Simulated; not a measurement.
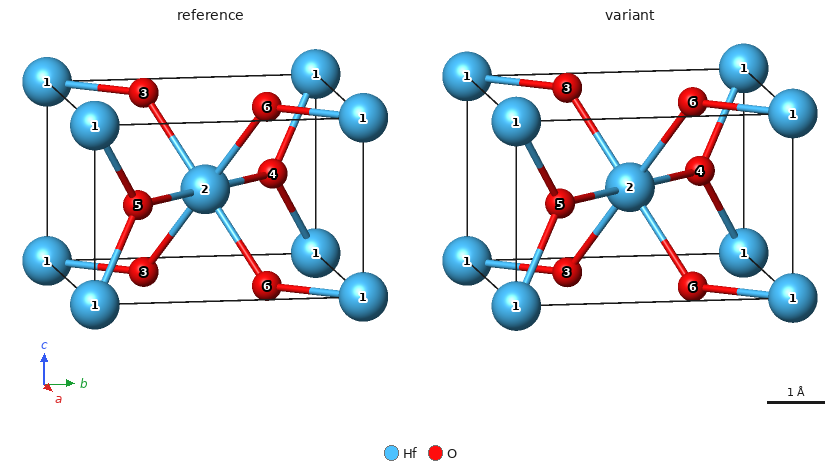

Left: crystalline HfO$_{2}$ (built on the rutile type) at its r2SCAN-relaxed geometry. Right: the same structure after one change, at the same scale. The picture is a ball-and-stick view of the cell of the calculation, seen slightly off an axis.

These are results of DFT, PBE, plane waves, PAW, not measurements. (plane-wave cutoff 420 eV; k-point mesh 6 × 6 × 8; occupations fermi dirac; smearing width 0.02 eV; no spin polarisation)

> What was changed?

All lengths are scaled by +3.0 % (volume +9.3 %). The atoms were relaxed with r2SCAN under that strain, and this is a single point on that geometry.

> What does the change do?

The energy rises by 30.9 meV per atom. The pressure goes from 5.0 to −12.0 GPa. The principal stresses (compression positive) are −14.6 GPa along c and −10.7 GPa across it. The largest forces, 0.043 eV/Å, act on O3, O4, O5 and O6. Near-neighbour distances before and after: Hf–O 2.090 → 2.143 to 2.166 Å. The space group stays P4_2/mnm (No. 136).

Time and hardware: of two timed runs behind this (PBE single point; inputs of 6 atoms), the shorter needed 3.6 s of wall time and the longer 4.2 s, on 2 threads of AMD EPYC 7R13 (Zen 3). The hosts were shared, and the program was a development build.
